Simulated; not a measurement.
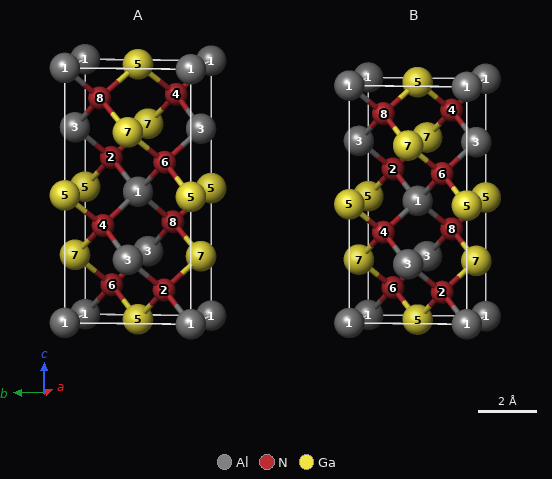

Two geometries of crystalline AlGaN₂ (a generated structure, set up in I-42d), drawn at one scale. One is the start of a relaxation, the other its converged end. Style: ball-and-stick. Shown: the conventional cell (2 times the calculation's cell), from a free direction. Lengths and directions refer to the drawn axes.

Computed with DFT, PBE, plane waves, PAW. Set-up: plane-wave cutoff 420 eV; k-point mesh 8 × 8 × 8; occupations fermi dirac; smearing width 0.02 eV; no spin polarisation; cell and atoms relaxed; force threshold 0.005 eV/Å.

Q: Which of the two is the end point?

A: Structure A is the relaxed one. Over 8 accepted moves (10 points after the start) the energy falls by 2.898 eV per cell of the calculation. Largest force component: 2 eV/Å at the start, 0.00018 eV/Å at the end. The pressure goes from 61.04 to 0.01 GPa. The SCF was repeated twice at an unchanged geometry on a basis and grid sized afresh for the cell, which shifted the energy by 0.142 eV per cell of the calculation at most. The largest moves relative to the cell, 0.060 Å, are those of N2, N4, N6 and N8. N4 goes along −b. Al and Ga stay in place. The drawn cell changes as follows: a = b 4.169 → 4.473 Å (+7.3 %), c 8.338 → 8.956 Å (+7.4 %); the volume changes by +23.6 %. Some distances before and after: Ga5–N6 1.805 → 1.973 Å, Al1–N2 1.805 → 1.903 Å. Bond angles that change, for instance: Al1–N6–Al3 109.5° → 112.5°, Ga5–N6–Ga7 109.5° → 106.6°. The space group stays I-42d (No. 122). Cost: 56 s on 2 threads of AMD EPYC 7R13 Processor (Zen 3) (shared host), peak memory 0.66 GiB.
